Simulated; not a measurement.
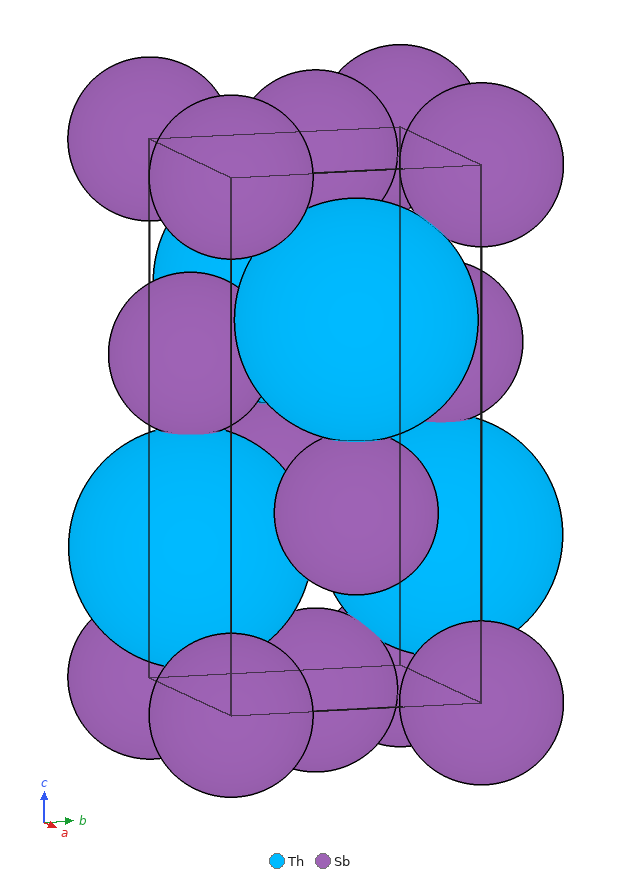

This space-filling model is shown slightly off an axis. The wireframe shows the conventional unit cell. Cell: a = 4.42 Å, b = 4.42 Å, c = 9.15 Å, α = 90.00°, β = 90.00°, γ = 90.00°.

The structure comes from a structure type known for this compound. Earlier steps of the study may have refined or changed the cell and positions. It went into a calculation with the program.

What is this?

Answer. The solid is ThSb2. Space group P4/nmm (No. 129), lattice primitive tetragonal. Content of the cell: 2 Th, 4 Sb (Z = 2). Each Th is bonded to nine Sb at about 3.2 to 3.4 Å. Sb takes two kinds of site: 2c with five Th at about 3.2 to 3.3 Å; 2a with four Th and four Sb (about 3.4 Å to Th, 3.1 Å to Sb).

Electronic-structure method: DFT PBE, scalar-relativistic, plane waves, PAW. Parameters: wavefunction cutoff 420 eV, 6×6×4 k-points, Gaussian smearing of 0.05 eV, no spin polarisation.

Metal or not?

Answer. A metal: bands cross the Fermi level.

Give the Bader charge of each element.

Answer. Th +1.61 e; Sb -1.10 to -0.51 e.

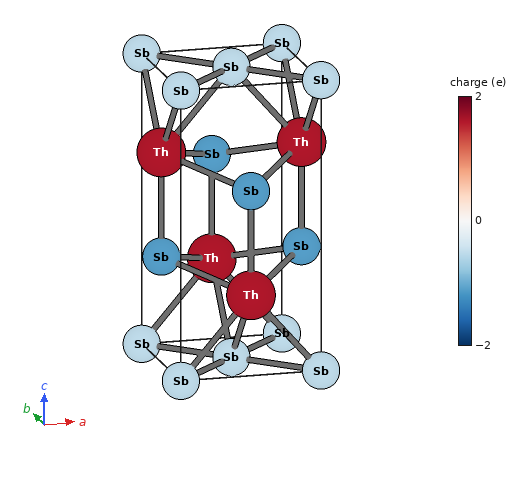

The atoms coloured by those charges. The run's cell of 6 atoms is drawn.

Do the forces and the stress vanish for this geometry?

Answer. Yes. The largest force is 0.01 eV/Å. The pressure is 0.0 GPa, close to zero.

A run of the PBE single point behind this (6 atoms in its input) needed 34 s of wall time on 4 threads of Arm Neoverse V1, with a peak memory of 1.1 GiB. Launch command: `dft run input.yaml --threads 4 --pin off --max-ram 8192MiB --backend cpu --events-out ev --progress --plain --runs-dir out`. The host was shared with other jobs. The program was a development build.
